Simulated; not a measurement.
# Wannier-function calculation, with input and output: TiSe₂

TiSe₂ (P-3m1, 3 atoms in the cell), computed with maximally localised Wannier functions of r2SCAN bands, plane waves, PAW, no spin polarisation.

The structure was built on a prototype by a generator. The geometry comes from this level: r2scan-rvv10. It belongs to a series of runs on one base structure; here: anion p. Figures and captions count atoms from 1; the log counts them from 0 in places.

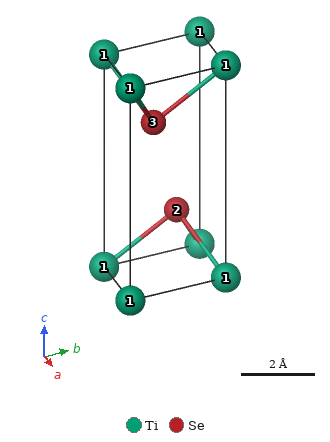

The structure as given in the input (ball-and-stick view of the cell of the calculation, seen slightly off an axis; atoms are numbered from 1 in the order of the input). Near neighbours in the crystal (not all of them lie inside the picture): Ti has 6 Se at 2.55 Å; Se has 3 Ti at 2.55 Å.

**Input file**
```yaml
crystal:
  lattice:
    - [3.540788624, 0.0, 0.0]
    - [-1.770394312, 3.0664128978, 0.0]
    - [0.0, 0.0, 6.0906296798]
  atoms:
    - { symbol: Ti, position: [0.0, 0.0, 0.0] }
    - { symbol: Se, position: [0.3333333333, 0.6666666667, 0.2499867418] }
    - { symbol: Se, position: [0.6666666667, 0.3333333333, 0.7500132582] }
kpoints:
  mp_grid: { grid: [6, 6, 4] }
  band_path:
    path:
      - [[0.0, 0.0, 0.0], [0.5, 1.474785401732e-17, -5.286117038087e-29], [0.3333333333333, 0.3333333333333, -3.524019609495e-29], [0.0, 0.0, 0.0], [1.572988834958e-47, 4.136655578236e-46, 0.5], [0.5, 1.474785401733e-17, 0.5], [0.3333333333333, 0.3333333333333, 0.5], [1.572988834958e-47, 4.136655578236e-46, 0.5]]
      - [[0.5, 1.474785401733e-17, 0.5], [0.5, 1.474785401732e-17, -5.286117038087e-29]]
      - [[0.3333333333333, 0.3333333333333, 0.5], [0.3333333333333, 0.3333333333333, -3.524019609495e-29]]
    npoints: 10
hamiltonian:
  xc: r2scan
scf:
  occupations: { method: fermi_dirac, width: 0.02 }
  n_extra_bands: 6
output:
  forces: false
  stress: false
  eigenvalues: true
  wannier:
    kmesh: [6, 6, 4]
    projections: [{ species: Se, l: p, shell: 4 }]
    minimise: true
    write_hr: true
    conv_tol: 1.0e-08
    max_iter: 3000
```

**File wannier.win**
```
! dft wannier90 interface
! projections by site (counted from 0) and shell: 1 4P, 2 4P
! states of the run's bands (counted from 1): 17-22
! their least projectability: 0.6086
num_bands = 6
num_wann  = 6
num_iter  = 2000
conv_tol = 1e-8
conv_window = 5
guiding_centres = true
write_hr = true

begin unit_cell_cart
Ang
         3.54078862399137                      0.0                      0.0
       -1.770394311995685       3.0664128978074734                      0.0
                      0.0                      0.0             6.0906296798
end unit_cell_cart

begin atoms_frac
Ti                       0.0                      0.0                      0.0
Se        0.3333333333333333       0.6666666666666666             0.2499867418
Se        0.6666666666666666       0.3333333333333333             0.7500132582
end atoms_frac

mp_grid = 6 6 4
```

Machine: 4 threads of Arm Neoverse V1, 24 GiB of memory available, shared host.

Launched with:
```bash
dft run input.yaml --threads 4 --pin off --max-ram 3686MiB --backend cpu --events-out ev --progress --plain --runs-dir out
```

**What the program printed**
```
scf.n_extra_bands = 6 over 22 filled bands (N_el = 44.0): the run solves 28 bands
Engine: dft, aarch64-unknown-linux-gnu
Pseudopotentials: kind: paw
Pseudopotential: Ti, paw, valence charge 12, recommended cutoff 500 eV (meta_gga), Ti.paw
Pseudopotential: Se, paw, valence charge 16, recommended cutoff 500 eV (meta_gga), Se.paw
Functional definition: r2SCAN
  parameter k0 = 0.174
  parameter k1 = 0.065
  parameter a1 = 4.9479
  exchange = r2scan_x(k0 = k0, k1 = k1, a1 = a1)
  correlation = r2scan_c
Crystal: 3 atoms, lattice volume = 66.129 Å³
Basis set: ecut = 500 eV, 1679 PW (Γ), exchange–correlation on 108×108×180 points (64 copies of the dense FFT grid, shifted against one another)
Bands: 28, of which v1, the nominal top of the filled ones, is band 22 counted from 1 (21 counted from 0)
Symmetry: 12 space group operations
Space group: P-3m1 (ITA 164), of the structure as read, at distance tolerance 4.0e-5 Å
k-points: 24 of 144
Non-local potential: Ti, projectors of the file, l = 0: 3, l = 1: 2, l = 2: 3, l = 3: 1
Non-local potential: Se, projectors of the file, l = 0: 2, l = 1: 2, l = 2: 3, l = 3: 1
PAW form: soft (Blöchl's): semilocal exchange-correlation on the pseudo side does not see the compensation charge
PAW frozen core: Ti, regenerated for the run's functional (the file was generated under x = pbe(κ = 0.804, μ = 0.2195149727645171), c = pbe(β = 0.06672455060314922))
PAW frozen core: Se, regenerated for the run's functional (the file was generated under x = pbe(κ = 0.804, μ = 0.2195149727645171), c = pbe(β = 0.06672455060314922))
PAW one-centre angular grid: Ti, 590 points (default); XC on 160 Gauss nodes
PAW one-centre angular grid: Se, 590 points (default); XC on 160 Gauss nodes
Initial density: superposition of atomic densities (neutral atoms: chi_scale 0, normalization atom), corrected by the library's trained network
Initial wavefunctions: pseudopotential atomic-orbital guess
Functional: x = r2scan, c = r2scan; τ floored in thin density (d = 2e-4 eV/Å³)
SCF iter   1: F=—  HF=-13464.564192 eV  |F-HF|=—  |Δ(HF+E_count)|=         —  Δρ=2.74e-2  dr2=1.01e0  dr2_τ=3.95e-2  ethr=1.77e-3  ⟨swp⟩=5.9  Hψ=2580  notcnv=0  defer=1
preconditioner: auto → LDOS  [insulator: Δε(μ)=0.080 eV  Ē_g=8.694 eV  σ=0.020 eV  W_gap=0.50  n_scr=22 (ndim 8)  ℏωp=18.3 eV  f_vac=0.044  D(μ)=0.88/eV (n_scr^D=2)  ε∞_Penn≈5.4  β→1.0]
SCF iter   2: F=—  HF=-13464.765647 eV  |F-HF|=—  |Δ(HF+E_count)|=   2.01e-1  Δρ=4.54e-2  dr2=2.77e0  dr2_τ=1.20e-1  ethr=1.77e-3  ⟨swp⟩=3.2  Hψ=1379  notcnv=0  defer=24  recentre
SCF iter   3: F=—  HF=-13464.505513 eV  |F-HF|=—  |Δ(HF+E_count)|=   2.60e-1  Δρ=5.84e-3  dr2=4.82e-2  dr2_τ=3.01e-4  ethr=1.77e-3  ⟨swp⟩=2.0  Hψ=907  notcnv=0  defer=24
SCF iter   4: F=—  HF=-13464.501722 eV  |F-HF|=—  |Δ(HF+E_count)|=   3.79e-3  Δρ=5.45e-4  dr2=1.43e-4  dr2_τ=1.10e-5  ethr=1.10e-4  ⟨swp⟩=2.1  Hψ=927  notcnv=0  defer=21
SCF iter   5: F=—  HF=-13464.501740 eV  |F-HF|=—  |Δ(HF+E_count)|=   1.86e-5  Δρ=5.19e-4  dr2=3.03e-4  dr2_τ=7.54e-6  ethr=3.26e-7  ⟨swp⟩=2.0  Hψ=1299  notcnv=0  defer=21
SCF iter   6: F=—  HF=-13464.501702 eV  |F-HF|=—  |Δ(HF+E_count)|=   3.77e-5  Δρ=4.05e-5  dr2=5.94e-7  dr2_τ=3.13e-8  ethr=3.26e-7  ⟨swp⟩=2.1  Hψ=847  notcnv=0  defer=21
SCF iter   7: F=—  HF=-13464.501699 eV  |F-HF|=—  |Δ(HF+E_count)|=   3.33e-6  Δρ=1.57e-5  dr2=1.95e-7  dr2_τ=5.11e-9  ethr=2.27e-10  ⟨swp⟩=7.3  Hψ=2230  notcnv=0
SCF iter   8: F=-13464.501699 eV  HF=-13464.501699 eV  |F-HF|=3.70e-8  |Δ(HF+E_count)|=   7.91e-9  Δρ=6.39e-6  dr2=5.17e-8  dr2_τ=6.15e-10  ethr=2.27e-10  ⟨swp⟩=2.0  Hψ=1292  notcnv=0
SCF 1 converged in 8 iterations: F = -13464.501699 eV  dr2 = 5.17e-8
  greatest PAW one-centre occupation: 1.000 electrons in one spin orbital (limit 2), on the Ti atom at site 0 (counted from 0), in its partial waves of l = 1
NSCF: frozen V_eff on 93 k-points
NSCF: frozen V_eff on 27 k-points
WARN: eigensolver did not converge in 5 slots of this pass, the one above among them; of largest residual over every band (k=16): 1 band(s) unlocked (lowest unlocked band 27, counted from 0; max residual 1.08e-4 eV among the unlocked bands, 1.08e-4 eV over every band); of lowest unlocked band (k=6): band 27
the Wannier pass solved 27 of the 144 points of its mesh, and has the states at the others by symmetry: states obtained by the crystal's operations at points that were solved too leave a residual of 4.02e-13 eV (read by the count's bands and the next), within 1.11e-5 eV
SCF converged after 8 iterations
Free energy (F): -13464.501699 eV
Harris-Foulkes:  -13464.501699 eV  (|F-HF|=3.70e-8)
Internal energy: -13464.499303 eV  (E = F + TS)
E sigma→0 (E₀):  -13464.500501 eV
Entropy (-TS):   -0.002396 eV (-0.799 meV/atom)
Fermi energy:    9.405049 eV
--- Per-component energies (eV) ---
  E_band       = -974.166306
  E_kinetic    = 510.301140
  E_local      = -5900.856695  (includes V_loc(G=0)·N_el)
  E_nonlocal   = -1185.321488
  E_hartree    = 2846.069300
  E_xc         = -291.042351
  E_vxc        = -346.063300  (∫ρ·V_xc dr)
  E_paw        = -4905.263399  (= ΣΔE_a)
  E_vpaw       = 236.246572  (= ΣTr[D̂ρ^β])
  E_aug_tail   = -0.000327  (compensation charges beyond the density's cutoff)
  E_vtau       = 19.391991  (kinetic-family band-sum trace: ∫τ·v_τ [+ j·A + Jᵃ·Aᵃ] dr)
  E_ewald      = -4534.602486
  E_core_change = -3.782998  (= ΣΔE_core)
  E_smearing   = -0.002396  (= −TS)
  E_closure    = 0.000000  (closes the sum)
  Σ components = -13464.501699   (vs F -13464.501699, Δ=0.00e0)
--- Band table (eV; the first three rows and the last of 24) ---
  k-point 0: bands = ["-50.8793", "-38.8497", "-38.8497", "-38.8493", "-38.8493", "-38.8335", "-38.8335", "-38.8328", "-38.8328", "-38.8242", "-38.8236", "-26.0396", "-26.0259", "-26.0259", "-5.2701", "-3.8332", "3.7963", "6.6944", "6.6944", "9.2232", "9.6090", "9.6090", "9.7982", "9.7982", "10.0919", "12.7214", "12.7214", "15.5384"]
  k-point 1: bands = ["-50.8793", "-38.8497", "-38.8497", "-38.8492", "-38.8492", "-38.8334", "-38.8334", "-38.8329", "-38.8329", "-38.8241", "-38.8237", "-26.0397", "-26.0259", "-26.0259", "-5.1414", "-4.0429", "4.3398", "6.7162", "6.7162", "7.9897", "9.5172", "9.5172", "9.7941", "9.7941", "10.5053", "12.8553", "12.8553", "15.7050"]
  k-point 2: bands = ["-50.8793", "-38.8498", "-38.8498", "-38.8492", "-38.8492", "-38.8333", "-38.8333", "-38.8330", "-38.8330", "-38.8239", "-38.8239", "-26.0397", "-26.0259", "-26.0259", "-4.9435", "-4.3177", "5.2753", "6.6773", "6.7387", "6.7387", "9.4308", "9.4308", "9.7882", "9.7882", "10.6498", "12.9881", "12.9881", "15.9398"]
  k-point 23: bands = ["-50.8713", "-38.8488", "-38.8482", "-38.8482", "-38.8477", "-38.8337", "-38.8337", "-38.8334", "-38.8330", "-38.8227", "-38.8227", "-26.0883", "-26.0883", "-26.0155", "-3.4678", "-3.4678", "4.8337", "4.8337", "5.2224", "6.0391", "6.9666", "6.9666", "10.5096", "10.6896", "10.6896", "12.6748", "12.6748", "16.7779"]
Wannier search: line search 1 of at most 3000: gauge-dependent spread (as the search counts it) 0.9183127 Å², largest recent change 8.2e-2 Å² and fall left 1.0e-4 Å² against conv_tol 1.0e-8 Å², 0 stops escaped
```

**File wannier.spreads.toml**
```
omega_i_ang2 = 15.552428695612477
omega_d_ang2 = 0.07054792504587341
omega_od_ang2 = 0.8438671895532427
omega_total_ang2 = 16.466843810211593
least_projectability = 0.6085545469078524
b_vectors_match_mmn = true
n_iter = 28
converged = true
rejected_fitted_steps = 0

[[wannier]]
r = [0.02883949290368651, 2.0592463760630273, 1.2976523767519323]
spread = 2.706372288942977

[[wannier]]
r = [1.7992342266088464, 1.0071659133450512, 4.7929776003255835]
spread = 2.706372619416097

[[wannier]]
r = [0.03877683781688083, 1.9478401400070846, 1.177650119447945]
spread = 2.763478183325847

[[wannier]]
r = [1.8091753811144464, 1.1185696580686926, 4.912979189532501]
spread = 2.763478850748193

[[wannier]]
r = [-0.07131074309876563, 2.1239847053453937, 1.1779532707530813]
spread = 2.763569685685259

[[wannier]]
r = [1.69907867400139, 0.9424316534599294, 4.912676501579575]
spread = 2.7635721820931884

[[curvature_check]]
after_line_search = 11
omega_tilde_before_ang2 = 0.9156769808278864
krylov_steps = 37
lowest_ritz_value_ang2 = -0.013683741345611672
residual_ang2 = 1.0141965061733482e-18
settled = true
first_negative_step = 5
curvature_along_ang2 = -0.013508915255818911
angle_rad = 0.29498526964345473
omega_tilde_after_ang2 = 0.9148307603325878
outcome = "escaped"

[[curvature_check]]
after_line_search = 28
omega_tilde_before_ang2 = 0.9144151145991161
krylov_steps = 29
lowest_ritz_value_ang2 = 0.014197279463371699
residual_ang2 = 2.925557416825498e-11
settled = true
outcome = "no-negative-curvature"
```

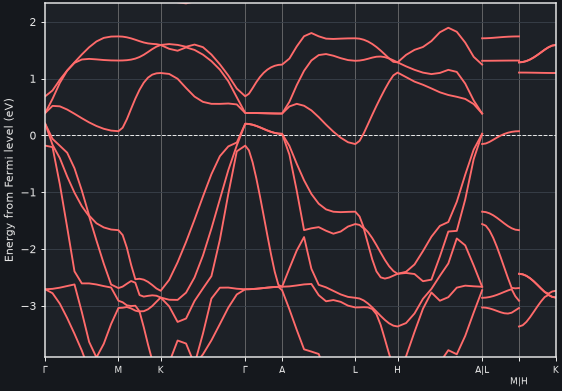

Band structure along Γ–M–K–Γ–A–L–H–A|L–M|H–K, with energies from the Fermi level. Bands cross the Fermi level: a metal at this level of theory.

**Summary**

```csv
quantity,value
outcome,converged
space group (tolerance 0.01 Å),P-3m1 (164)
electrons treated,44
free energy,−13464.5017 eV
total spread of the Wannier functions,16.467 Å²
Fermi energy,9.405 eV
band gap,none (metallic)
wall time,5.5 s (CPU time 20 s)
peak memory,0.5 GiB
```

Warnings of the run: the eigensolver left some states unconverged.
